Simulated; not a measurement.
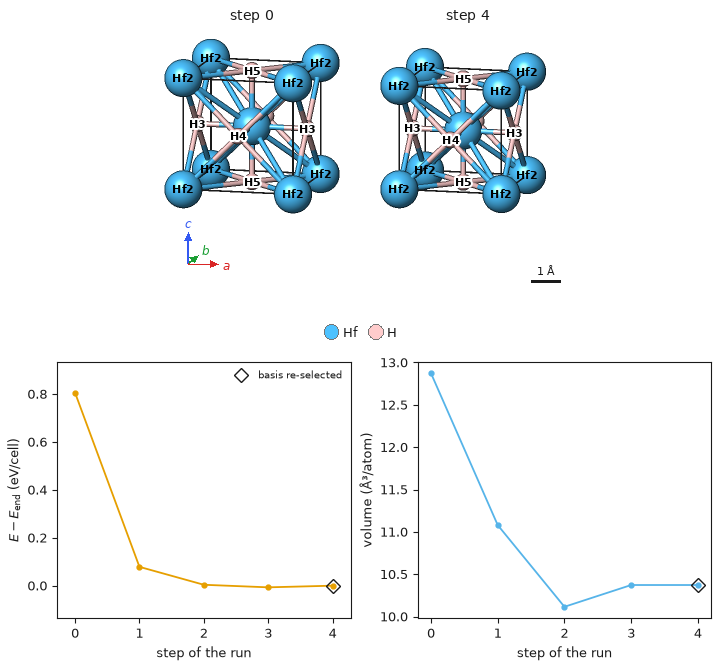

First and last geometry of a relaxation of crystalline Hf2H3 (a generated structure, set up in Pm-3m) (coarse preliminary run), with the history of the run. The picture is a ball-and-stick view of the cell of the calculation, seen slightly off an axis.

Method: DFT PBE, scalar-relativistic, plane waves, PAW. (plane-wave cutoff 420 eV; k-point mesh 4 × 4 × 4; occupations gaussian; smearing width 0.1 eV; no spin polarisation; cell and atoms relaxed; force threshold 0.04 eV/Å; at most 70 steps)

Q: Did the run converge, and what did it change?

A: It converged. No atom moves by more than 0.005 Å relative to the cell. The drawn cell changes as follows: a = b = c 4.008 → 3.729 Å (−6.9 %); the volume changes by −19.4 %. Some distances before and after: Hf–Hf 3.471 → 3.230 Å, H–Hf 2.834 → 2.637 Å, H–Hf 2.004 → 1.865 Å. The space group stays Pm-3m (No. 221). The energy falls by 0.805 eV per cell of the calculation in 3 accepted moves (4 points after the start). All forces vanish by symmetry, so only the cell relaxes. Pressure: −17.27 GPa at the start and −0.16 GPa at the end. At 1 point the geometry stayed and the basis and grid were re-selected for the new cell (energy shift of 6.9 meV per cell of the calculation at most each time).

Limits of the set-up: the k-point mesh may be coarse for a cell with partly filled bands.

The PBE cell relaxation behind this (5 atoms in its input) took 17 s (wall time) on one thread of Intel Xeon at 2.5 GHz (Skylake/Cascade Lake), with a peak memory of 0.35 GiB. Launch command: `dft run input.yaml --threads 1 --pin off --max-ram 2560MiB --backend cpu --events-out ev --progress --plain --runs-dir out`. The host was shared with other jobs. The program was a development build.
